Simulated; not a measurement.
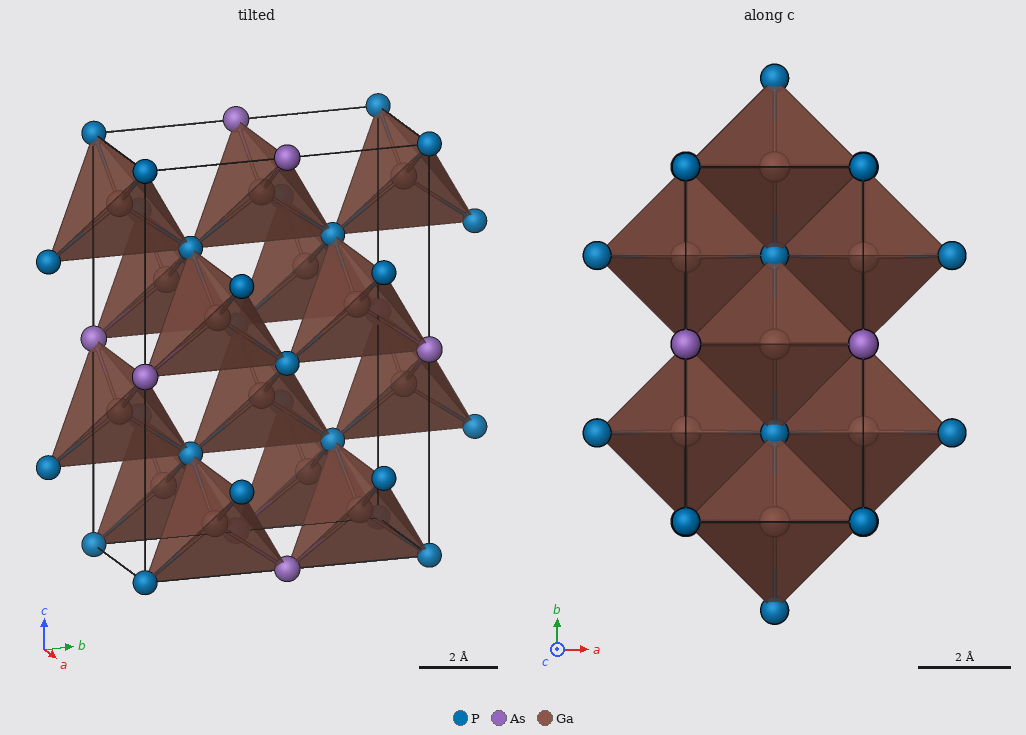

The image is a polyhedral drawing of a crystal, viewed slightly off an axis and along the c axis. The parallelepiped is the conventional unit cell. Some atoms of the next cells are drawn as well.

Ga₄AsP₃, space group Amm2 (No. 38), a = 3.89 Å, b = 7.79 Å, c = 11.00 Å, α = 90.00°, β = 90.00°, γ = 90.00°.

Theory: difference of finished runs, DFT, r2SCAN, plane waves, PAW. Numerical settings: plane waves up to 500 eV.

> How large a gap does the method give, if there is one?

A semiconductor at this level, with a gap of 1.67 eV.

Its origin is a structure type filled with these elements by a generator (whether the compound takes this form wasn't checked). Earlier steps of the study, as a rule a relaxation of our own, may have changed the cell and positions, so they can lie some per cent off the listed ones. A calculation with the program used it as input.
